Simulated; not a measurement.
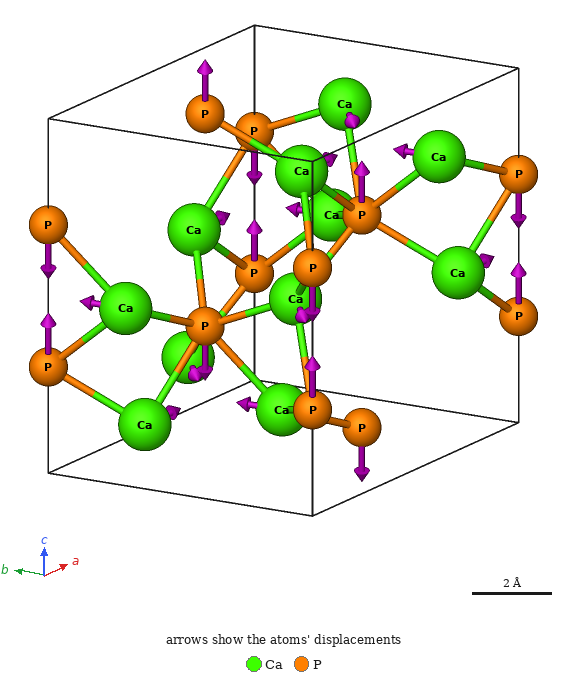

One vibrational mode of crystalline Ca$_{3}$P$_{2}$ (a generated structure) at the zone centre. The purple arrows are the displacements of the atoms (eigenvector over the root of the mass), of arbitrary overall length and sign. Style: ball-and-stick. Shown: the conventional cell (3 times the calculation's cell), from a free direction. Lengths and directions refer to the drawn axes.

Computed with DFT PBE, scalar-relativistic, plane waves, PAW.

Input
```yaml
crystal:
  lattice:
    - [3.5273130442, 2.0364951356, 3.4721166316]
    - [-3.5273130442, 2.0364951356, 3.4721166316]
    - [0.0, -4.0729902712, 3.4721166316]
  atoms:
    - { symbol: Ca, position: [0.2075033527, 0.7924966473, 0.5] }
    - { symbol: Ca, position: [0.5, 0.2075033527, 0.7924966473] }
    - { symbol: Ca, position: [0.7924966473, 0.5, 0.2075033527] }
    - { symbol: P, position: [0.2997336754, 0.2997336754, 0.2997336754] }
    - { symbol: P, position: [0.7002663246, 0.7002663246, 0.7002663246] }
basis:
  ecutwfc: 420
kpoints:
  mp_grid: { grid: [6, 6, 6] }
hamiltonian:
  xc: pbe
scf:
  occupations: { method: fixed }
output:
  eigenvalues: true
phonons:
  method: dfpt
  dielectric: true
  rigid_motions: translations
  eigenvectors: true
```

Launched with:
```bash
dft run input.yaml --threads 1 --pin off --max-ram 2560MiB --backend cpu --events-out ev --progress --plain --runs-dir out
```

Frequencies are those without the non-analytic (LO–TO) term.

Question: What mode is this, and where does it lie in the spectrum?

Answer: This is the A₁ mode at 246 cm⁻¹, optical level 7 of 8, counted from below, Raman-active by symmetry. Atoms of one kind move against one another, with no net shift of any sublattice; of the bonds it mainly stretches Ca–P, some lengthening while others shorten; the kinetic energy is shared as P 60 %, Ca 40 %.

Timing: the PBE phonon run behind this needed 5.6 min (wall time) on one thread of Arm Neoverse V2, with a peak memory of 1.9 GiB. The host was shared, so the time is rough. The program was a development build.
